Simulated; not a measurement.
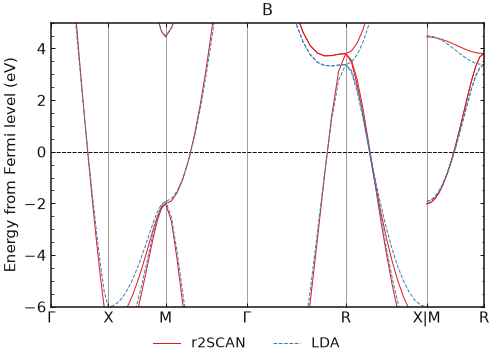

Band structures of simple cubic B, space group Pm-3m, 1 atom in the cell (cubic a = 1.885 Å), by two methods on the same cell. Each is counted from its own Fermi level.

**What changes from one method to the other?**

Both give a metal. Levels within 1 eV of the Fermi level in either run differ by 0.07 eV on average and by 0.14 eV at most (between R and X). Filled levels 1 to 5 eV under it lie 0.19 eV higher on average in LDA than in r2SCAN.

Settings. r2SCAN: built-in PAW, no spin polarisation, no spin-orbit coupling, 14×14×14 k mesh, 500 eV cutoff, Fermi-Dirac smearing of 0.05 eV. LDA: built-in PAW, no spin polarisation, no spin-orbit coupling, 14×14×14 k mesh, 420 eV cutoff, Fermi-Dirac smearing of 0.05 eV.

Bands are joined in order of energy. The cell is at 1 GPa in r2SCAN and −7 GPa in LDA. The PAW data sets were made with another functional. The cell was built by a generator and needn't be a form met in nature.

Wall-clock times: LDA band structure, 0.56 s; r2SCAN band structure, 0.98 s. They ran on 2 threads of Arm Neoverse V2. The times give a sense of scale, and aren't a controlled comparison. The hosts were shared, and the program was a development build.
